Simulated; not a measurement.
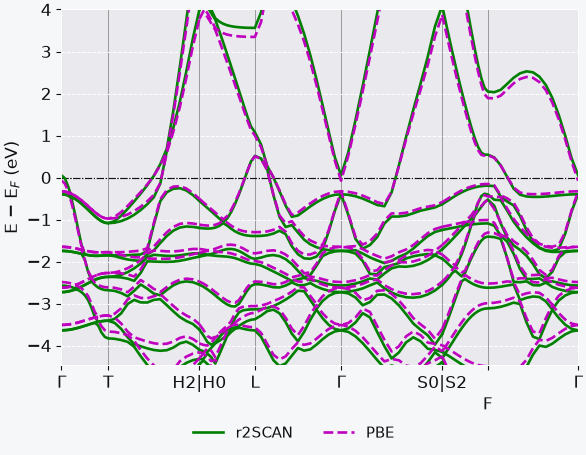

Band structures of CuPt, space group R-3m (No. 166), 2 atoms in the cell, by two methods on the same cell. Each is counted from its own Fermi level.

### How do the methods compare?

Both give a metal. The 5 bands that come within 1 eV of the Fermi level differ by 0.10 eV on average and by 0.30 eV at most (between Γ and S0).

Settings. r2SCAN: DFT r2SCAN, scalar-relativistic, plane waves, PAW, no spin polarisation, 24×24×24 k mesh, 500 eV cutoff, Gaussian smearing of 0.1 eV. PBE: DFT PBE, scalar-relativistic, plane waves, PAW, no spin polarisation, 24×24×24 k mesh, 420 eV cutoff, Gaussian smearing of 0.1 eV.

The structure is an invented one, so it need not be a known or stable phase. Spin-orbit coupling is left out, which matters for Pt.

Wall time of the runs with 2 atoms in the input: PBE single point, 1.7 min; r2SCAN single point, 3.3 min. They ran on one thread of Arm Neoverse V2. Each time covers all that its run computed. The hosts were shared, and the program was a development build.
